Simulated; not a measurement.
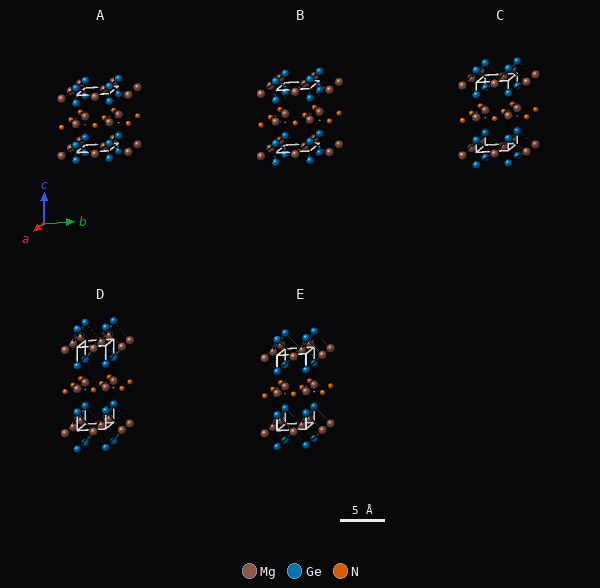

5 geometries from one relaxation of crystalline Mg₂Ge₂N (a generated structure, set up in P-6m2) (coarse preliminary run), in shuffled order. The picture is a ball-and-stick view of the cell of the calculation, seen slightly off an axis.

The calculation used DFT PBE, scalar-relativistic, plane waves, PAW. Set-up: plane-wave cutoff 420 eV; k-point mesh 6 × 6 × 4; occupations gaussian; smearing width 0.1 eV; no spin polarisation; cell and atoms relaxed; force threshold 0.04 eV/Å; at most 70 steps.

### Put them in the order of the run, from the start to the converged end.

A, B, C, E, D. They are steps 0, 2, 5, 10, 17, at +1081 meV per atom, +349 meV per atom, +256 meV per atom, +60.0 meV per atom relative to the last. The largest moves relative to the cell, 0.88 Å, are those of Ge atoms. Mg and N stay in place. The volume changes by +5.8 %, with a = b 3.975 → 3.387 Å (−14.8 %), c 6.777 → 9.876 Å (+45.7 %). Among the contacts that change: Ge–Ge 1.798 → 4.377 Å, Ge–Mg 2.465 → 2.935 Å, Mg–N 2.295 → 1.955 Å, Ge–Mg 2.489 → 2.749 Å. Near contacts open: Ge–Ge (1.80 → 4.38 Å). Bond angles that change, for instance: Mg–Ge–Mg 107.5° → 70.5°, Ge–Mg–Ge 107.5° → 70.5°, Mg–Ge–Mg 111.4° → 138.2°. The space group stays P-6m2 (No. 187). Over 14 accepted moves (17 points after the start) the energy falls by 1081 meV per atom. Largest force component: 18 eV/Å at the start, 0.0012 eV/Å at the end. Pressure: 27.14 GPa at the start and 0.03 GPa at the end. At 3 points the geometry stayed and the basis and grid were re-selected for the new cell (energy shift of 62.8 meV per atom at most each time).

The PBE cell relaxation behind this (5 atoms in its input) needed 1.8 min on one thread of Intel Xeon at 2.7 GHz, with a peak memory of 0.39 GiB. Launch command: `dft run input.yaml --threads 1 --pin off --max-ram 2560MiB --backend cpu --events-out ev --progress --plain --runs-dir out`. The host was shared, and the program was a development build.
